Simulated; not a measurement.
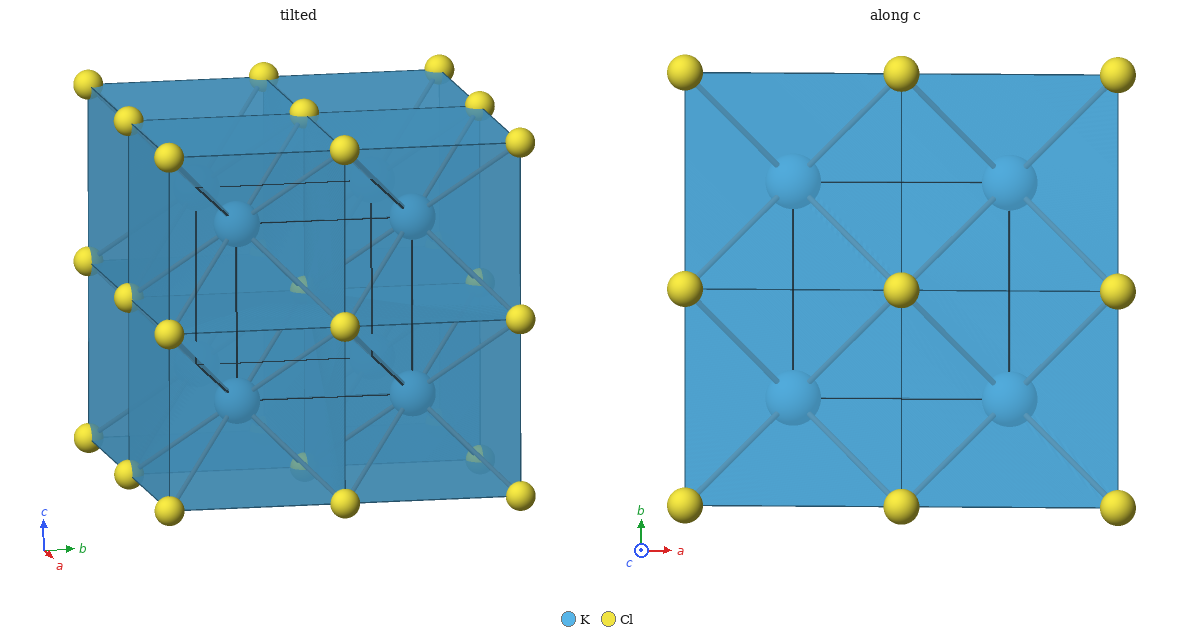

Polyhedral model, viewed slightly off an axis and along the c axis. The unit cell is outlined; an atom on or near a face, edge or corner is repeated at each equivalent position. Some atoms of the next cells are drawn as well.

KCl, a = 3.777 Å, b = 3.777 Å, c = 3.777 Å, α = 90.34°, β = 90.34°, γ = 90.34°. Strictly the space group is R-3m (No. 166, within 0.01 Å). It is a distorted form of a primitive cubic structure, space group Pm-3m (No. 221) within 0.25 Å: caesium chloride (CsCl, B2) type. Its origin is a structure type filled with these elements by a generator (whether the compound takes this form wasn't checked). The cell was then strained or its atoms displaced on purpose. A calculation with the program used it as input.

This one geometry was computed with an electronic-structure code (DFT, plane waves, PAW) at three levels of theory: PBE, r2SCAN and HSE06. It was relaxed with r2SCAN and then strained.

How does the band gap change with the level of theory?

Answer. PBE: a gap of 5.01 eV, indirect; r2SCAN: a gap of 5.78 eV, indirect; HSE06: a gap of 6.35 eV, indirect.

Collect the results in a table.

Answer.
| level | cutoff (eV) | k-mesh of the run's cell | gap (eV) | pressure (GPa) |
| --- | --- | --- | --- | --- |
| PBE | 420 | 8×8×8 | 5.01 | 1.0 |
| r2SCAN | 500 | 8×8×8 | 5.78 | -0.1 |
| HSE06 | 420 | 6×6×6 | 6.35 | 0.5 |

Gaps are taken on the k-mesh, the band path or extra points of each run.

Wall time of the runs with 2 atoms in the input: PBE single point, 1.1 s; r2SCAN single point, 2.1 s; HSE06 single point, 41 s. They ran on 4 threads (processor not recorded). Launch command: `dft run input.yaml --threads 4 --pin off --max-ram 3686MiB --backend cpu --events-out ev --progress --plain --runs-dir out`. This isn't a like-for-like benchmark. The program was a development build.
